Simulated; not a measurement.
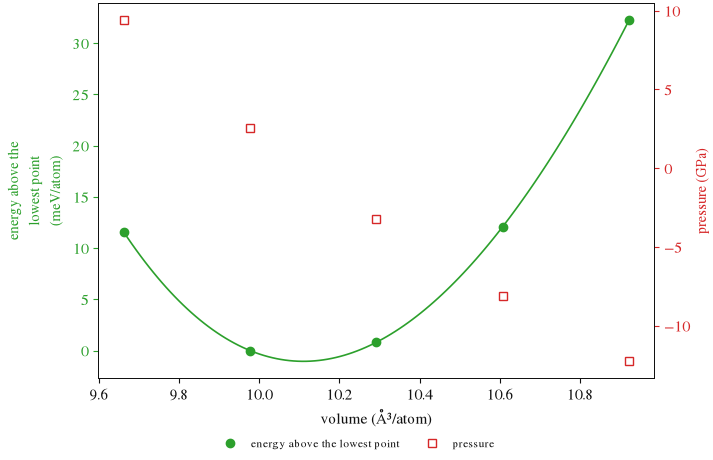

The figure shows the energy above the lowest point and pressure against volume for AsO₂, space group Fm-3m (No. 225) (one of a set of cubic test structures, which need not be the stable phase).

How it was computed, with a development build: equation of state of a cubic crystal from periodic Kohn-Sham density functional theory without spin, third-order Birch-Murnaghan fit to the free energies; pressure corrected for the finite basis. Level: r2SCAN.

| setting | value |
| --- | --- |
| structure type | fluorite |
| atoms in cell | 3 |
| space group number | 225 |
| lattice centring | face-centred primitive |
| k mesh | 12×12×12 |
| occupation method | Fermi–Dirac |
| occupation width | 0.1 eV |
| wave cutoff | 700 eV |
| datasets | hard PAW |
| density tolerance | 1e−09 eV |
| bands | 18 |
| density cutoff ratio | 4 |
| search for lower states | default |
| xc grid level | 2 |

**Give the fitted equation-of-state parameters.**

A third-order Birch–Murnaghan fit gives V0 = 10.11 Å³/atom, B0 = 188 GPa and B′ = 4.4.

**What does the pressure do across the range?**

It falls from 9.4 GPa at volume 9.66 Å³/atom to −12.3 GPa at 10.92 Å³/atom, and changes sign near 10.12 Å³/atom.

Keep in mind: cubic model structure, not the ambient form; pseudopotentials made with PBE, not this functional.
